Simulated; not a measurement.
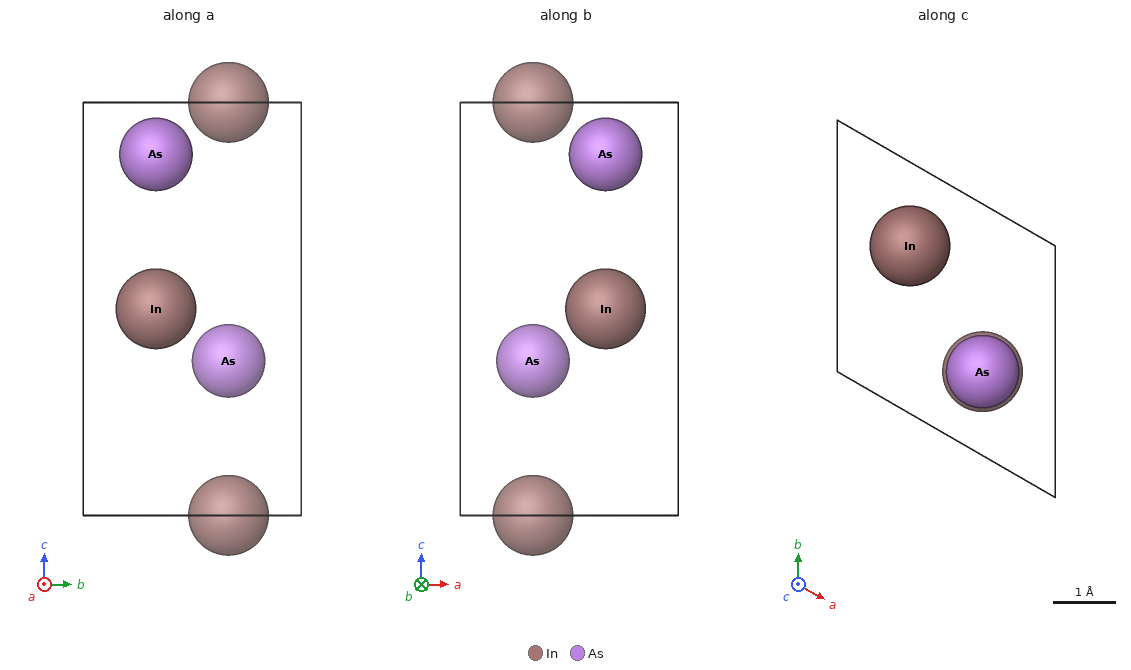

We look at a spheres-only model of the crystal along the a axis, along the b axis and along the c axis. The wireframe shows the conventional unit cell.

Lattice parameters: a = 4.096 Å, b = 4.096 Å, c = 6.725 Å, α = 90.00°, β = 90.00°, γ = 120.00°. Put a along x and b in the xy plane.

Q: Set out the cell and atoms as a POSCAR file.

A:
```
In As
1.0
     4.096    0.000    0.000
    -2.048    3.548    0.000
     0.000    0.000    6.725
In As
2 2
Direct
  0.3333 0.6667 0.0006
  0.6667 0.3333 0.5006
  0.3333 0.6667 0.3744
  0.6667 0.3333 0.8744
```

It goes back to a structure type filled with these elements by a generator (whether the compound takes this form wasn't checked). The cell was then strained or its atoms displaced on purpose. The program was used for an electronic-structure calculation on it.

At this level of theory the cell isn't at rest (compressed, at 15 GPa), so its distances can differ from those at equilibrium, the more so the softer the solid.

The PBE single point behind this (4 atoms in its input) took 5.2 s of wall time on 4 threads of Arm Neoverse V1, with a peak memory of 0.46 GiB. Launch command: `dft run input.yaml --threads 4 --pin off --max-ram 4608MiB --backend cpu --events-out ev --progress --plain --runs-dir out`. The host was shared, and the program was a development build.
